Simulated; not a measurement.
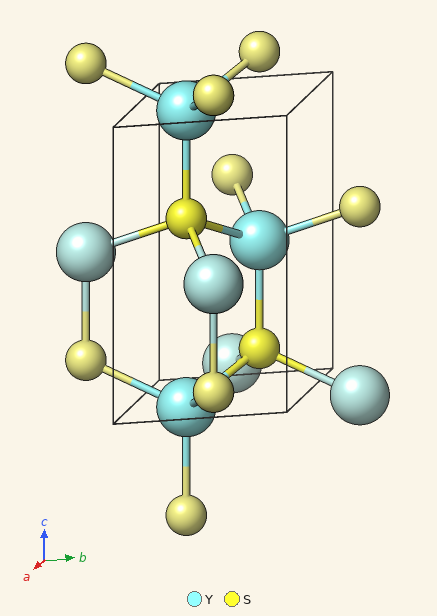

This ball-and-stick model is shown slightly off an axis. The edges of the conventional unit cell are marked. Atoms just outside the outline that bond to atoms inside are added, in fainter colours. Cell: a = 4.27 Å, b = 4.27 Å, c = 7.28 Å, α = 90.00°, β = 90.00°, γ = 120.00°.

The structure comes from a structure type filled with these elements by a generator (whether the compound takes this form wasn't checked). Earlier steps of the study, as a rule a relaxation of our own, may have changed the cell and positions, so they can lie some per cent off the listed ones. It went into a calculation with the program.

**Characterise what is shown.**

Its composition is YS. Its lattice is primitive hexagonal, its space group P6_3mc (No. 186). Its structure type: wurtzite. The cell holds 4 atoms (2 Y, 2 S), Z = 2. Y is linked to four S in a tetrahedral arrangement at about 2.7 Å. S bonds to four Y in a tetrahedral arrangement at about 2.7 Å. The bonds build a three-dimensional framework.

Calculation details: DFT PBE, scalar-relativistic, plane waves, PAW; plane waves up to 420 eV, the zone sampled with 10×10×6 points, Gaussian smearing of 0.05 eV, no spin polarisation.

**What is the band gap, if any?**

No gap: in this calculation bands cross the Fermi level.

**How are the electrons shared out in a Bader analysis?**

Y +1.62 e; S -1.62 e.

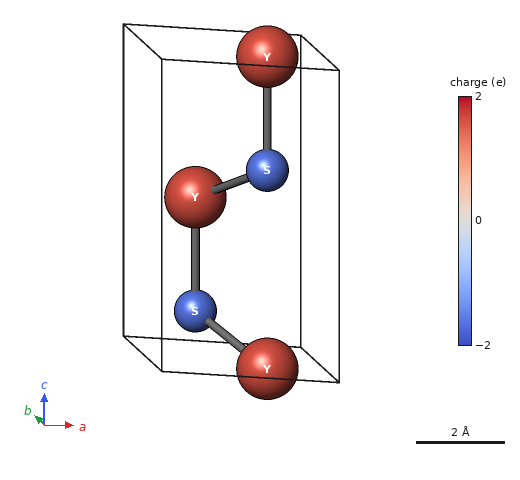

The atoms coloured by those charges. The run's cell of 4 atoms is drawn, so axes and origin can differ from the first picture.

**Does the calculation find this structure at rest?**

Yes. All forces vanish to within 0.01 eV/Å. The pressure is 0.0 GPa, close to zero.

Run time: the PBE single point behind this (4 atoms in its input) took 51 s on 2 threads of Arm Neoverse V2, with a peak memory of 0.56 GiB. Command: `dft run input.yaml --threads 2 --pin off --max-ram 2662MiB --backend cpu --events-out ev --progress --plain --runs-dir out`. The host was shared, and the program was a development build.
